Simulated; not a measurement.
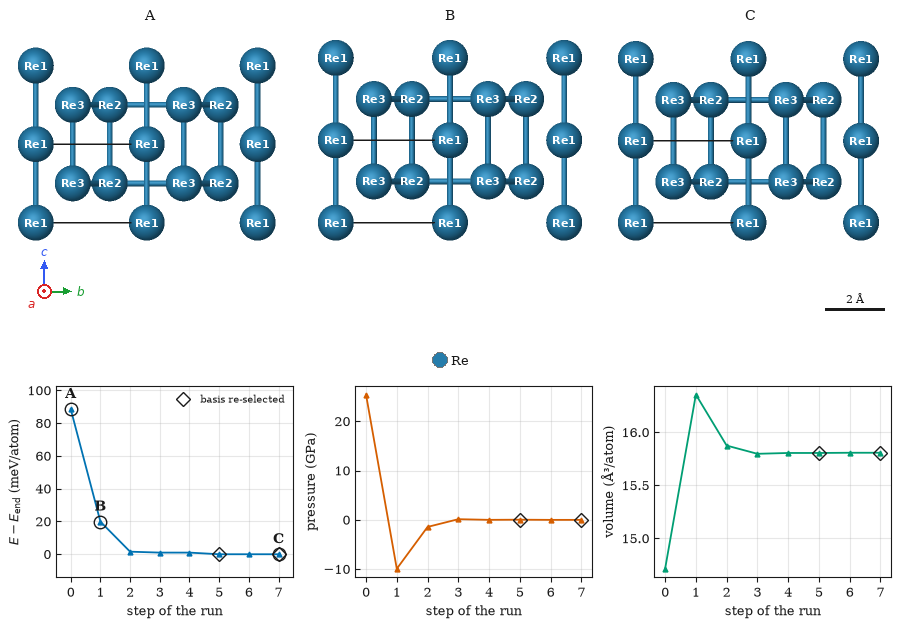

Frames of a relaxation of crystalline Re (a generated structure, set up in P6/mmm), marked on the history of the run. The picture is a ball-and-stick view of the cell of the calculation, repeated 1 × 2 × 2 with one cell outlined, seen along the a axis.

Phase: omega (AlB2-type).

The calculation used DFT, BLYP, plane waves (420 eV) with PAW, scalar-relativistic.

The input:
```yaml
crystal:
  lattice:
    - [4.3646887072, 0.0, 0.0]
    - [-2.1823443536, 3.7799313, 0.0]
    - [0.0, 0.0, 2.6755541775]
  atoms:
    - { symbol: Re, position: [0.0, 0.0, 0.0] }
    - { symbol: Re, position: [0.3333333333, 0.6666666667, 0.5] }
    - { symbol: Re, position: [0.6666666667, 0.3333333333, 0.5] }
hamiltonian:
  xc: blyp
  pseudopotentials:
    kind: paw
    paw:
      Re: "pseudopotentials/Re.paw"
basis:
  ecutwfc: 420
  fft_grid_basis: typed
kpoints:
  mp_grid: { grid: [8, 8, 12], shift: [0, 0, 0] }
magnetization:
  spin_polarized: false
scf:
  occupations: { method: fermi_dirac, width: 0.1 }
relax:
  max_steps: 60
  f_tol: 0.01
  cell: {}
output:
  write_density: true
  write_potential: true
  elf: true
  volumetric_format: npy
```

Question: Describe the path.

Answer: Over 5 accepted moves (7 points after the start) the energy falls by 88.6 meV per atom. All forces vanish by symmetry, so only the cell relaxes. The pressure goes from 25.42 to 0.00 GPa. At 2 points the geometry stayed and the basis and grid were re-selected for the new cell (energy shift of 1.0 meV per atom at most each time). The atoms keep their places relative to the cell (all moves are under 0.005 Å). Cell: a = b 4.365 → 4.432 Å (+1.5 %), c 2.676 → 2.787 Å (+4.2 %). Volume +7.4 %. Among the contacts that change: Re1–Re1 2.676 → 2.787 Å, Re1–Re2 2.853 → 2.914 Å, Re2–Re3 2.520 → 2.559 Å. The space group stays P6/mmm (No. 191). Cost: 10 s on 2 threads of Intel(R) Xeon(R) 6975P-C (Granite Rapids) (shared host), peak memory 0.44 GiB. Energy changes below include the shifts from bases selected anew. From step 0 to 1: volume +11.2 %, energy −68.7 meV per atom. From step 1 to 7: volume −3.4 %, energy −19.9 meV per atom.

```csv
step,"E − E(0), meV/atom","pressure, GPa","volume, Å³/atom",note
0,0.00,25.42,14.714,
1,-68.70,-9.92,16.356,
2,-87.03,-1.43,15.875,
3,-87.59,0.14,15.798,
4,-87.60,0.01,15.805,
5,-88.60,0.04,15.805,"same geometry, new basis"
6,-88.60,0.00,15.807,
7,-88.60,0.00,15.807,"same geometry, new basis"
```
